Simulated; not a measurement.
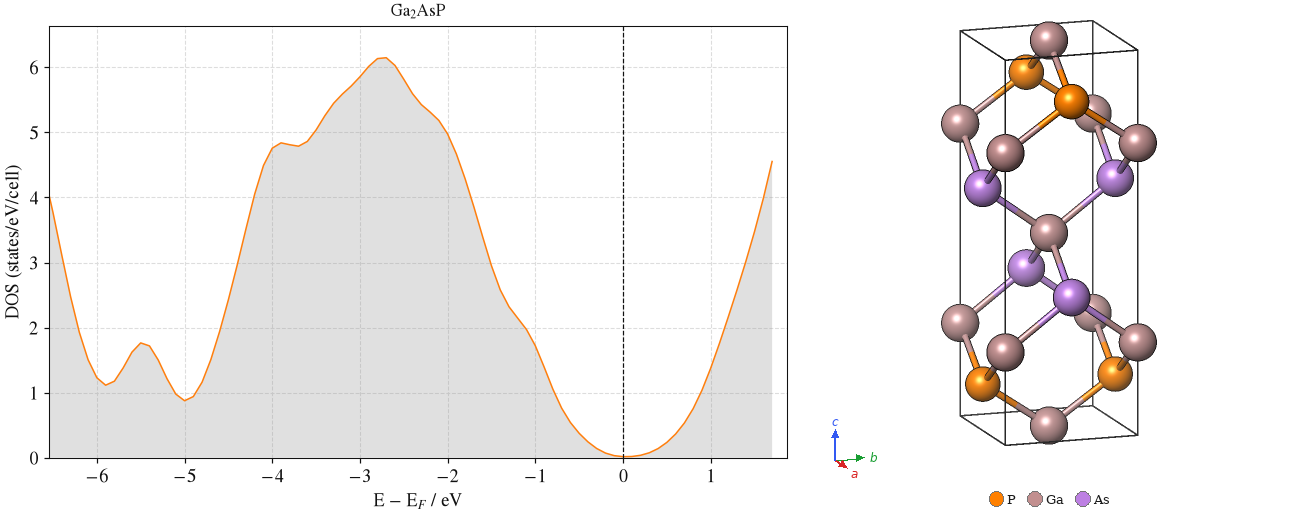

Density of states, beside the structure. Energies are counted from the Fermi level. The DOS curve is built from the levels of the k mesh with Gaussians 0.55 eV wide, which also blur the band edges; ripples of that width can come from the mesh.

System: Ga₂AsP (ordered alloy on zincblende lattice), space group P-4m2, 8 atoms in the cell, relaxed with r2SCAN.

```cif
data_structure
_symmetry_space_group_name_H-M 'P-4m2'
_symmetry_Int_Tables_number 115
_cell_length_a 3.9321
_cell_length_b 3.9321
_cell_length_c 11.1039
_cell_angle_alpha 90.000
_cell_angle_beta 90.000
_cell_angle_gamma 90.000
_cell_volume 171.68
loop_
_atom_site_label
_atom_site_type_symbol
_atom_site_symmetry_multiplicity
_atom_site_Wyckoff_symbol
_atom_site_fract_x
_atom_site_fract_y
_atom_site_fract_z
_atom_site_occupancy
P1 P 2 g 0.50000 0.00000 0.12071 1
Ga1 Ga 1 b 0.50000 0.50000 0.00000 1
Ga2 Ga 2 e 0.00000 0.00000 0.75873 1
As1 As 2 g 0.50000 0.00000 0.62927 1
Ga3 Ga 1 c 0.50000 0.50000 0.50000 1
```

Level of theory: PBE, built-in PAW set, no spin polarisation, no spin-orbit coupling, 6×6×2 k mesh, 420 eV cutoff, Fermi-Dirac smearing of 0.02 eV.

### Is there a gap at the Fermi level, and how wide?

There is a gap; over the k points computed it is 1.08 eV (direct to within 0.02 eV).

Spin-orbit coupling is left out, which matters for As. LDA, GGA and most meta-GGA functionals understate gaps. The cell was built by a generator and needn't be a form met in nature.

Run time: the PBE band structure behind this (8 atoms in its input) took 16 s of wall time on 4 threads of Arm Neoverse V2, with a peak memory of 0.83 GiB. Command: `dft run input.yaml --threads 4 --pin off --max-ram 6451MiB --backend cpu --events-out ev --progress --plain --runs-dir out`. The host was shared with other jobs. The program was a development build.
